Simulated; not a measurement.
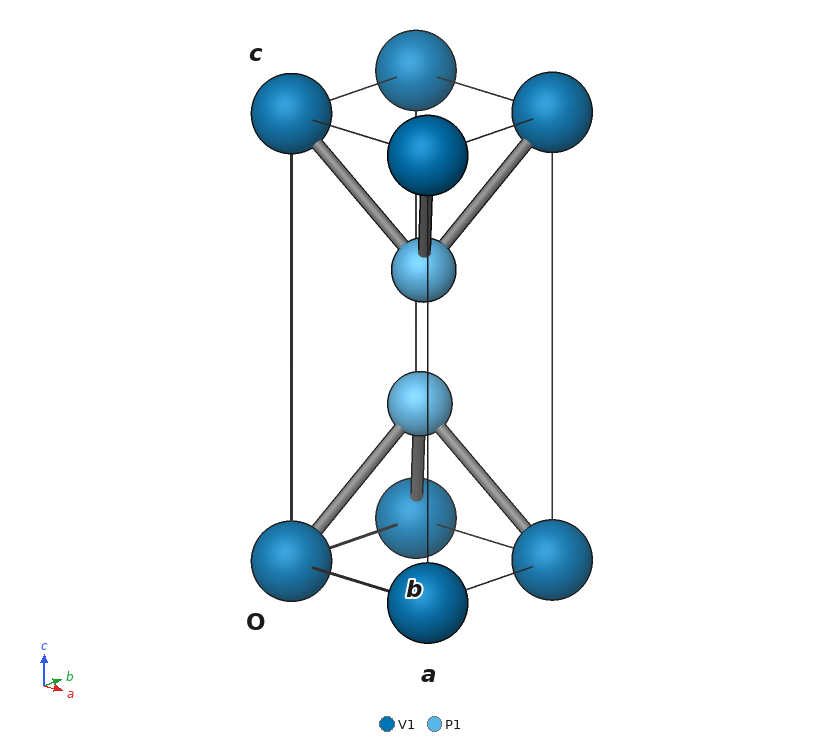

For VP2, the input geometry of an electronic-structure calculation (not necessarily at equilibrium); the starting structure was generated, so it need not be a known form of this composition: one unit cell; atoms that symmetry makes equivalent share a colour (atoms on faces, edges and corners are repeated). All values are computed from the atomic coordinates in the standard setting (tolerance 0.002 Å).

a = 2.957 Å, b = 2.957 Å, c = 5.169 Å, α = 90.00°, β = 90.00°, γ = 120.00°; space group No. 164, P-3m1.

One atom of each site: V1 (0, 0, 0); P1 (1/3, 2/3, 0.319).

> Give the multiplicity, Wyckoff letter and site symmetry of each site.

```
site  Wyckoff  symmetry
  V1       1a      -3m.
  P1       2d       3m.
```

> How many free positional parameters does the structure have?

1: V1 0, P1 1.

Run time: the run behind this (3 atoms in its input, 2 SCF iterations) took 13 s of wall time on 4 threads of Arm Neoverse N1. The host was shared, and the program was a development build.
